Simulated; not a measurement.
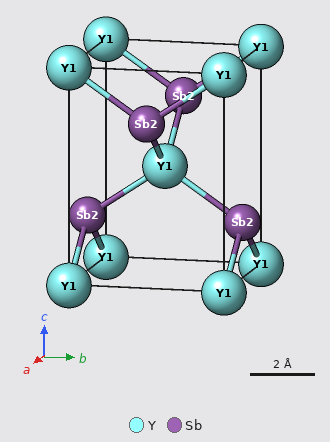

**Figure 1.** The structure as given in the input (ball-and-stick view of the cell 2 times as large as that of the calculation, set on its symmetry axes, seen slightly off an axis; atoms are numbered from 1 in the order of the input). Near neighbours in the crystal (not all of them lie inside the picture): Y has 4 Sb at 3.00 to 3.01 Å; Sb has 4 Y at 3.00 to 3.01 Å.

# Two runs on YSb

System: YSb (Imm2, 2 atoms in the cell).
Method of the first run: DFT, r2SCAN, plane waves, PAW, no spin polarisation.

The structure was built on a prototype by a generator. The geometry comes from this level: r2SCAN (a point of a series of strains). Text and figures count atoms from 1; the logs count them from 0 in places.

**Input, the first run**
```yaml
crystal:
  lattice:
    - [0.0627755, 3.4682596704, 3.4682596704]
    - [3.4682596704, 0.0627755, 3.4682596704]
    - [3.5310351704, 3.5310351704, 0.0]
  atoms:
    - { symbol: "Y", position: [0.0040043971, 0.0040043971, -0.0040043971] }
    - { symbol: Sb, position: [0.2459956029, 0.2459956029, 0.2540043971] }
kpoints:
  mp_grid: { grid: [6, 6, 6] }
  band_path:
    path:
      - [0.0, 0.0, 0.0]
      - [-0.5, -0.5, 0.0]
      - [-0.375, -0.375, 0.25]
      - [-0.375, 0.0, 0.375]
      - [0.0, 0.0, 0.5]
      - [-0.5, -0.25, 0.25]
    npoints: 1
hamiltonian:
  xc: r2scan
scf:
  occupations: { method: fixed }
  n_extra_bands: 4
output:
  forces: true
  stress: true
  eigenvalues: true
```

Hardware: 4 threads of an Arm (aarch64) CPU, shared host.

**Output, shortened to warnings, some set-up lines, iterations and results (the first run)**
```
Basis set: ecut = 500 eV, 2101 PW (Γ), exchange–correlation on 144×144×160 points (64 copies of the dense FFT grid, shifted against one another)
Symmetry: 4 space group operations
k-points: 46 of 216 (time reversal used)
Initial density: superposition of atomic densities (neutral atoms: chi_scale 0, normalization atom), corrected by the library's trained network
[...]
SCF iter   1: F=—  HF=-10360.561694 eV  |F-HF|=—  |Δ(HF+E_count)|=         —  Δρ=5.61e-3  dr2=5.39e-2  dr2_τ=9.02e-3  ethr=1.77e-3  ⟨swp⟩=5.0  Hψ=3340  notcnv=0  defer=75
SCF iter   2: F=—  HF=-10360.567898 eV  |F-HF|=—  |Δ(HF+E_count)|=   6.20e-3  Δρ=2.27e-3  dr2=4.04e-3  dr2_τ=1.63e-3  ethr=2.07e-4  ⟨swp⟩=3.0  Hψ=1653  notcnv=0  defer=92
SCF iter   3: F=—  HF=-10360.567316 eV  |F-HF|=—  |Δ(HF+E_count)|=   5.81e-4  Δρ=1.26e-3  dr2=5.52e-4  dr2_τ=3.56e-5  ethr=1.56e-5  ⟨swp⟩=3.7  Hψ=1469  notcnv=0  defer=92
SCF iter   4: F=—  HF=-10360.567590 eV  |F-HF|=—  |Δ(HF+E_count)|=   2.74e-4  Δρ=1.77e-4  dr2=1.52e-5  dr2_τ=1.78e-6  ethr=2.12e-6  ⟨swp⟩=2.1  Hψ=1024  notcnv=0  defer=92
SCF iter   5: F=—  HF=-10360.567595 eV  |F-HF|=—  |Δ(HF+E_count)|=   5.18e-6  Δρ=1.83e-5  dr2=1.79e-7  dr2_τ=2.05e-8  ethr=5.85e-8  ⟨swp⟩=2.0  Hψ=1334  notcnv=0  defer=24
SCF iter   6: F=-10360.567595 eV  HF=-10360.567595 eV  |F-HF|=3.32e-9  |Δ(HF+E_count)|=   2.19e-7  Δρ=4.50e-6  dr2=2.14e-8  dr2_τ=2.08e-9  ethr=3.85e-10  ⟨swp⟩=8.0  Hψ=4208  …
SCF 1 converged in 6 iterations: F = -10360.567595 eV  dr2 = 2.14e-8
NSCF: frozen V_eff on 6 k-points
SCF converged after 6 iterations
Free energy (F): -10360.567595 eV
Harris-Foulkes:  -10360.567595 eV  (|F-HF|=3.32e-9)
Internal energy: -10360.567595 eV  (E = F + TS)
E sigma→0 (E₀):  -10360.567595 eV
Fermi energy:    5.085260 eV
--- Per-component energies (eV) ---
  E_band       = -388.964238
  E_kinetic    = 510.290494
  E_local      = -2797.444739  (includes V_loc(G=0)·N_el)
  E_nonlocal   = 413.669851
  E_hartree    = 1174.642937
  E_xc         = -295.084094
  E_vxc        = -324.233108  (∫ρ·V_xc dr)
  E_paw        = -7445.170510  (= ΣΔE_a)
  E_vpaw       = -559.562150  (= ΣTr[D̂ρ^β])
  E_aug_tail   = 0.000003  (compensation charges beyond the density's cutoff)
  E_vtau       = 19.028514  (kinetic-family band-sum trace: ∫τ·v_τ [+ j·A + Jᵃ·Aᵃ] dr)
  E_ewald      = -1921.823621
  E_core_change = 0.352084  (= ΣΔE_core)
  E_smearing   = -0.000000  (= −TS)
  E_closure    = -0.000000  (closes the sum)
  Σ components = -10360.567595   (vs F -10360.567595, Δ=0.00e0)
--- Forces (eV/Å), atoms counted from 1 ---
  atom   1  Y      0.00000000     0.00000000    -0.00129324
  atom   2  Sb    -0.00000000    -0.00000000     0.00124181
  max |Σ_I F_I| component: 5.14e-5 eV/Å
--- Stress (GPa, compression-positive) ---
       -0.014547      -0.278412      -0.000000
       -0.278412      -0.014547       0.000000
       -0.000000       0.000000      -0.062766
  P = ⅓ Tr σ = -0.0306 GPa (-0.306 kbar)
```

The input of the second run differs as follows (lines with − go, lines with + come):
```diff
-  xc: r2scan
+  xc: pbe
-  occupations: { method: fixed }
+  occupations: { method: fermi_dirac, width: 0.02 }
```

Predict how the results change.

The total energies belong to different methods, so their difference says nothing on which is more stable or more accurate. The gap on the mesh goes from 1.64 to 1.35 eV. The pressure goes from −0.03 to 0.21 GPa. The functional changes from r2SCAN to PBE. The SCF takes 7 iterations against 6. The default cutoff goes from 500 to 420 eV with the change. The plane waves at Γ go from 2101 to 1627.

**Output, shortened to warnings, some set-up lines, iterations and results (the second run)**
```
Basis set: ecut = 420 eV, 1627 PW (Γ), exchange–correlation on 72×72×72 points (8 copies of the dense FFT grid, shifted against one another)
Symmetry: 4 space group operations
k-points: 46 of 216 (time reversal used)
Initial density: superposition of atomic densities (neutral atoms: chi_scale 0, normalization atom), corrected by the library's trained network
[...]
SCF iter   1: F=—  HF=-10334.433233 eV  |F-HF|=—  |Δ(HF+E_count)|=         —  Δρ=1.97e-3  dr2=3.30e-3  ethr=1.77e-3  ⟨swp⟩=6.0  Hψ=4102  notcnv=0
SCF iter   2: F=—  HF=-10334.433330 eV  |F-HF|=—  |Δ(HF+E_count)|=   9.72e-5  Δρ=1.05e-3  dr2=8.15e-4  ethr=1.27e-5  ⟨swp⟩=2.4  Hψ=1912  notcnv=0
SCF iter   3: F=—  HF=-10334.433452 eV  |F-HF|=—  |Δ(HF+E_count)|=   1.22e-4  Δρ=5.10e-4  dr2=1.42e-4  ethr=3.13e-6  ⟨swp⟩=3.0  Hψ=1350  notcnv=0
SCF iter   4: F=—  HF=-10334.433566 eV  |F-HF|=—  |Δ(HF+E_count)|=   1.14e-4  Δρ=2.22e-4  dr2=2.87e-5  ethr=5.45e-7  ⟨swp⟩=2.0  Hψ=919  notcnv=0
SCF iter   5: F=—  HF=-10334.433589 eV  |F-HF|=—  |Δ(HF+E_count)|=   2.34e-5  Δρ=5.95e-5  dr2=2.35e-6  ethr=1.10e-7  ⟨swp⟩=2.0  Hψ=931  notcnv=0
SCF iter   6: F=—  HF=-10334.433591 eV  |F-HF|=—  |Δ(HF+E_count)|=   1.38e-6  Δρ=1.26e-5  dr2=1.75e-7  ethr=9.03e-9  ⟨swp⟩=2.0  Hψ=1273  notcnv=0
SCF iter   7: F=-10334.433591 eV  HF=-10334.433591 eV  |F-HF|=4.51e-10  |Δ(HF+E_count)|=   8.84e-9  Δρ=1.48e-6  dr2=1.07e-9  ethr=3.85e-10  ⟨swp⟩=6.0  Hψ=3430  notcnv=0
SCF 1 converged in 7 iterations: F = -10334.433591 eV  dr2 = 1.07e-9
NSCF: frozen V_eff on 6 k-points
SCF converged after 7 iterations
Free energy (F): -10334.433591 eV
Harris-Foulkes:  -10334.433591 eV  (|F-HF|=4.51e-10)
Internal energy: -10334.433591 eV  (E = F + TS)
E sigma→0 (E₀):  -10334.433591 eV
Fermi energy:    5.941629 eV
--- Per-component energies (eV) ---
  E_band       = -370.449691
  E_kinetic    = 511.469752
  E_local      = -2797.655947  (includes V_loc(G=0)·N_el)
  E_nonlocal   = 413.195225
  E_hartree    = 1174.023688
  E_xc         = -311.280092
  E_vxc        = -294.667937  (∫ρ·V_xc dr)
  E_paw        = -7402.362598  (= ΣΔE_a)
  E_vpaw       = -550.838711  (= ΣTr[D̂ρ^β])
  E_aug_tail   = 0.000002  (compensation charges beyond the density's cutoff)
  E_ewald      = -1921.823621
  E_smearing   = -0.000000  (= −TS)
  E_closure    = 0.000000  (closes the sum)
  Σ components = -10334.433591   (vs F -10334.433591, Δ=0.00e0)
--- Forces (eV/Å), atoms counted from 1 ---
  atom   1  Y      0.00000000     0.00000000     0.00724253
  atom   2  Sb    -0.00000000    -0.00000000    -0.00723802
  max |Σ_I F_I| component: 4.51e-6 eV/Å
--- Stress (GPa, compression-positive) ---
        0.223889      -0.223247      -0.000000
       -0.223247       0.223889       0.000000
       -0.000000       0.000000       0.182539
  P = ⅓ Tr σ = 0.2101 GPa (2.101 kbar)
```

**The two runs side by side**

```tsv
quantity	the first run	the second run
outcome	converged	converged
free energy per atom (eV)	−5180.2838	−5167.2168
gap on the mesh (eV)	1.64	1.35
pressure (GPa)	−0.03	0.21
largest force (eV/Å)	0.001	0.007
SCF iterations	6	7
irreducible k-points	46	46
plane waves at Γ	2101	1627
wall time (shared host)	5.6 s	2.7 s
```
